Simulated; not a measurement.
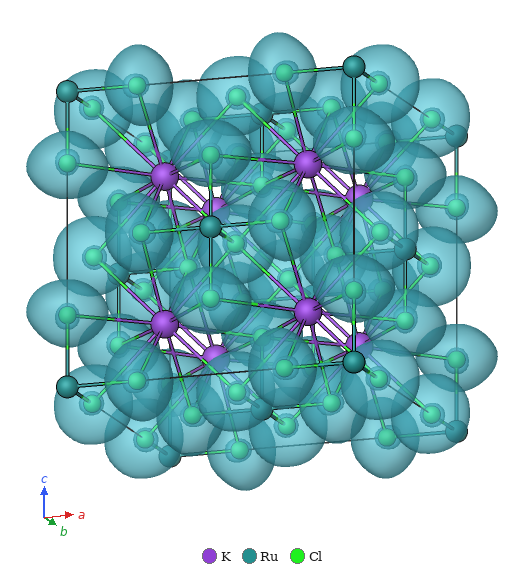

Figure 1: K2RuCl6. Isosurface of the electron localisation function at 0.7 (cyan), seen at an oblique angle. Only the valence region is drawn (cores and ρ < 0.01 e/Å³ removed). Sticks mark near contacts.

Space group Fm-3m; built by placing these elements on a known structure type; not relaxed (largest force 1.0 eV/Å); computed pressure about −3 GPa in this cell; computed without spin polarisation.

These are results of DFT, PAW plane waves, PBE0, not measurements.

Identify the bonds, lone pairs and shells in this picture.

Answer. The ELF exceeds this value in 24 regions wrapped around Cl (the valence shell of each), counted in one cell of 36 atoms. Regions shared between cells count once. Along the contacts the grid gives the following. Ru–Cl (2.40 Å): the ELF peaks at about 0.85 in the valence shell of Cl, 0.8 Å from its nucleus, and is about 0.40 at the midpoint. K–Cl (3.49 Å): the ELF is about 0.05 at the midpoint: no localised pair shows between them.

Which way does charge flow, and how much by Bader's partition?

Answer. Electrons move from K and Ru towards Cl. Bader charges: K +0.90, Ru +1.32 and Cl −0.52 e.

The run behind this (9 atoms in its input) took 34 s on 2 threads of Intel Xeon 6975P-C (Granite Rapids). Command: `dft run input.yaml --threads 2 --pin off --max-ram 5120MiB --backend cpu --events-out ev --progress --plain --runs-dir out`. The host was shared, and the program was a development build.
